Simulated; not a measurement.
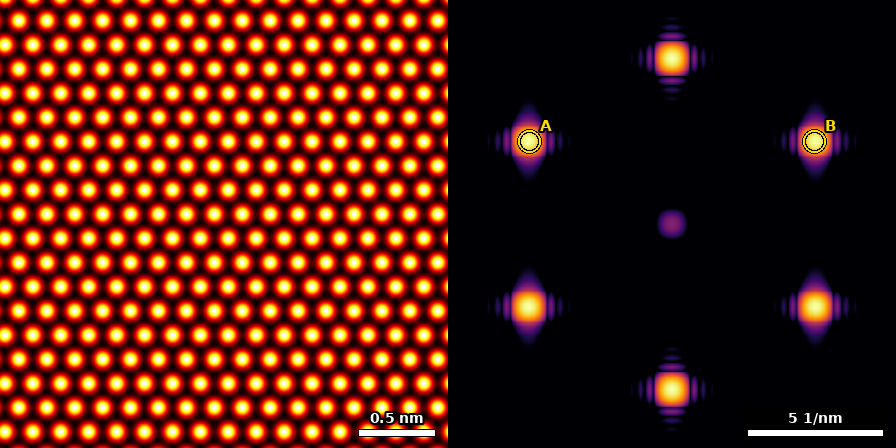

HAADF-like image of Ni (Pm-3m, No. 221) along [111]. Simulation: incoherent imaging, intensity Z^1.7 per atom, probe width 1.10 Å, thin sample. The probe carries 25 % of its weight in a tail 2.5 times as wide. Model: the input geometry of an electronic-structure calculation (not necessarily at equilibrium); the starting structure was generated, so it need not be a known form of this composition.

The right panel is the modulus of the image's Fourier transform on a logarithmic scale.

a = 2.290 Å, b = 2.290 Å, c = 2.290 Å, α = 90.00°, β = 90.00°, γ = 90.00°

Index the marked spots and give their plane spacings (the zone axis points at the viewer; indices equivalent by symmetry, or all signs reversed, are as good).

Answer. A: (1 0 -1), d = 1.62 Å; B: (0 -1 1), d = 1.62 Å. A and B enclose 120°, and every spot obeys the zone law hu + kv + lw = 0 for [111].

Run time: the calculation behind this (2 atoms in its input) took 85 s (wall time) on 2 threads of Intel Xeon 6975P-C (Granite Rapids). The host was shared, and the program was a development build.
